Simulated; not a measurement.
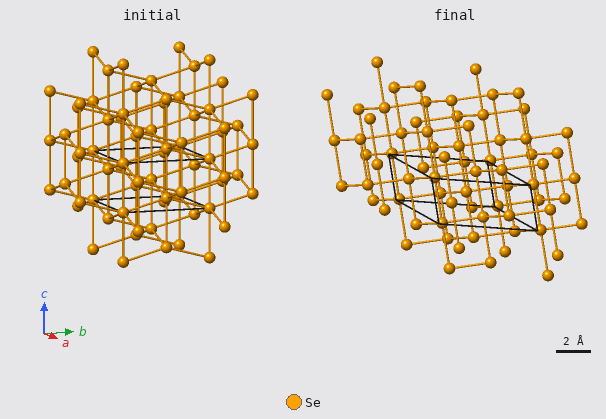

The structure of crystalline Se (a generated structure, set up in I4_1/amd) before (left) and after (right) a relaxation, at one scale.

Style: ball-and-stick. Shown: the conventional cell (2 times the calculation's cell), repeated 1 × 1 × 2 with one cell outlined, slightly off an axis. Lengths and directions refer to the drawn axes.

Phase: beta-Sn type.

The calculation used an electronic-structure code, DFT, PBEsol, plane waves (420 eV) with PAW, scalar-relativistic. Set-up: plane-wave cutoff 420 eV; k-point mesh 12 × 12 × 8; occupations fermi dirac; smearing width 0.1 eV; no spin polarisation; cell and atoms relaxed; force threshold 0.01 eV/Å; at most 60 steps.

What changed between the two?

Answer. The largest moves relative to the cell, 0.44 Å, are those of Se atoms. Cell: a = b 5.515 → 6.150 Å (+11.5 %), c 3.011 → 2.792 Å (−7.3 %), α 90.0° → 103.8°, β 90.0° → 103.8°, γ 90.0° → 78.0°. Volume +7.4 %. Near-neighbour distances that change, for instance: Se–Se 2.859 → 3.887 Å, Se–Se 2.859 → 2.511 Å, Se–Se 3.011 → 2.792 Å. Bond angles that change, for instance: Se–Se–Se 94.0° → 129.9°. The space group (tolerance 0.01 Å) goes from I4_1/amd (No. 141) to C2/c (No. 15). After 22 accepted moves (25 points after the start) the energy has fallen by 216 meV per atom. The largest force component goes from 0.0028 to 0.00035 eV/Å. The pressure goes from −4.48 to 0.00 GPa. The line search rejected the trial step at point 13 of the run, counted from 0. The SCF was repeated twice at an unchanged geometry on a basis and grid sized afresh for the cell, which shifted the energy by 7.3 meV per atom at most. The program noted that a PAW file was made for another functional than the run's. Cost: 2.4 min on 2 threads of Arm Neoverse V2, on a shared host, peak memory 0.53 GiB.
